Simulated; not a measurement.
## Electronic structure of AlGaAs2 in real space

Input file:

```
crystal:
  lattice:
    - [4.0155116271, 0.1007893418, 0.0]
    - [0.1007893418, 4.0155116271, 0.0]
    - [0.0, 0.0, 5.662303393]
  atoms:
    - { symbol: Al, position: [0.0, 0.0, 0.0] }
    - { symbol: As, position: [0.0, 0.5, 0.2492713591] }
    - { symbol: Ga, position: [0.5, 0.5, 0.5] }
    - { symbol: As, position: [0.5, 0.0, 0.7507286409] }
kpoints:
  mp_grid: { grid: [4, 4, 4] }
  band_path:
    path:
      - [0.0, 0.0, 0.0]
      - [0.0, 0.5, 0.0]
      - [0.5, 0.5, 0.0]
      - [0.0, 0.0, 0.5]
      - [0.0, 0.5, 0.5]
      - [0.5, 0.5, 0.5]
    npoints: 1
hamiltonian:
  xc: hse06
scf:
  occupations: { method: fixed }
  n_extra_bands: 5
output:
  forces: true
  stress: true
  eigenvalues: true
  write_density: true
  write_potential: true
  elf: true
  volumetric_format: npy
```

Launched as:

```sh
dft run input.yaml --threads 4 --pin off --max-ram 3686MiB --backend cpu --events-out ev --progress --plain --runs-dir out
```

Below, planes, directions and counts refer to the conventional cell (a = 5.54 Å, b = 5.82 Å, c = 5.66 Å, α = 90.00°, β = 90.00°, γ = 90.00°).

Space group C222; started from the ordered alloy on zincblende lattice prototype, which need not be the ambient phase; changed on purpose from its base cell (shear xy strain +5.0%).

Method: DFT, HSE06, plane waves, PAW.

Core electrons are frozen (PAW), and the valence fields are smoothed inside the atomic spheres.

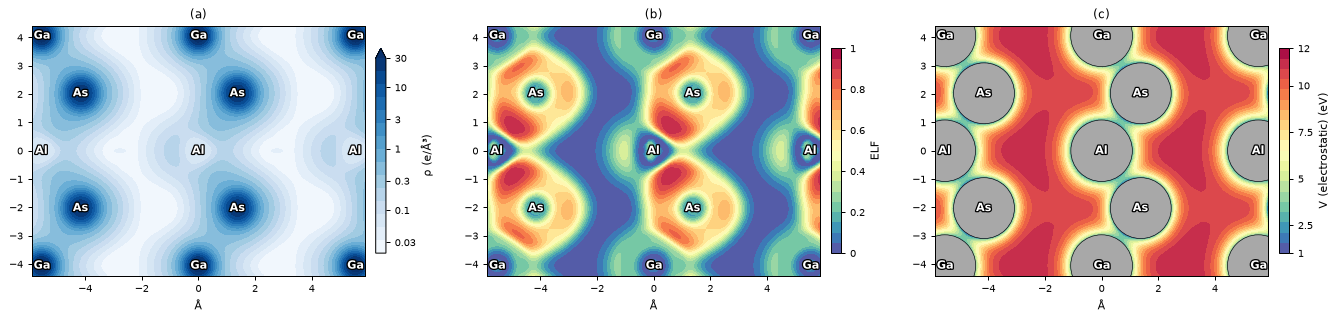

Figure 1. (a) valence charge density (pseudo); (b) electron localisation function; (c) electrostatic potential (local pseudopotential plus Hartree) felt by an electron on the (011) plane of the conventional cell. Grey discs cover the atomic cores in the potential map.

> What do the fields say about this system?

The section cuts through Al, As and Ga sites. Al–As (2.45 Å): the density is about 0.49 e/Å³ at the midpoint; the ELF peaks at about 0.95 between the atoms; localised, covalent bonding. Ga–As (2.46 Å): the density is about 0.5 e/Å³ at the midpoint; the ELF peaks at about 0.80 between the atoms (a covalent bond). Between the atoms the lowest density in this plane is 0.006 e/Å³. Outside the cores the potential energy rises away from the atoms and is highest about 2.5 Å from the nearest atoms; its zero is arbitrary.

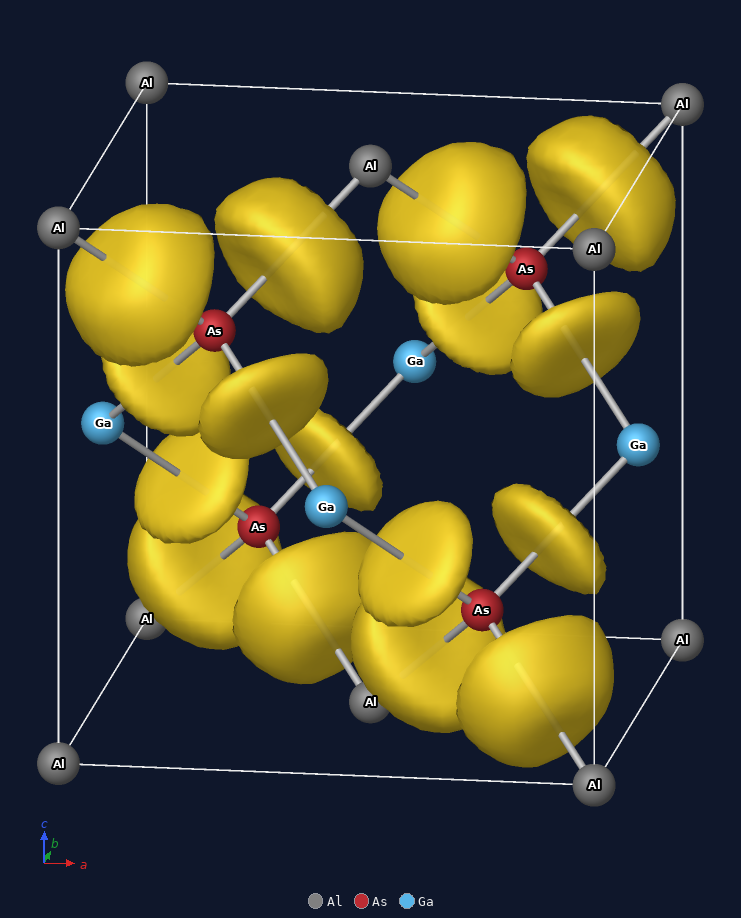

Figure 2. Isosurface of the ELF at 0.7 (yellow), seen at an oblique angle. Only the valence region is drawn (cores and ρ < 0.01 e/Å³ removed). Sticks mark near contacts.

> Describe the localisation domains.

The surface consists of eight regions between bonded Al–As atoms (shared pairs) and eight regions between bonded As–Ga atoms (shared pairs), counted in one cell of 8 atoms. Any copies at cell faces, edges or corners count once.

> Does the calculation give a band gap?

It is gapped, with a Kohn–Sham gap of 1.7 eV on the k-point mesh (the band edges may lie off the mesh, which would make the gap smaller).

Timing: the HSE06 single point behind this (4 atoms in its input) took 1.7 min of wall time on 4 threads of Arm Neoverse N1. The host was shared, so the time is rough. The program was a development build.
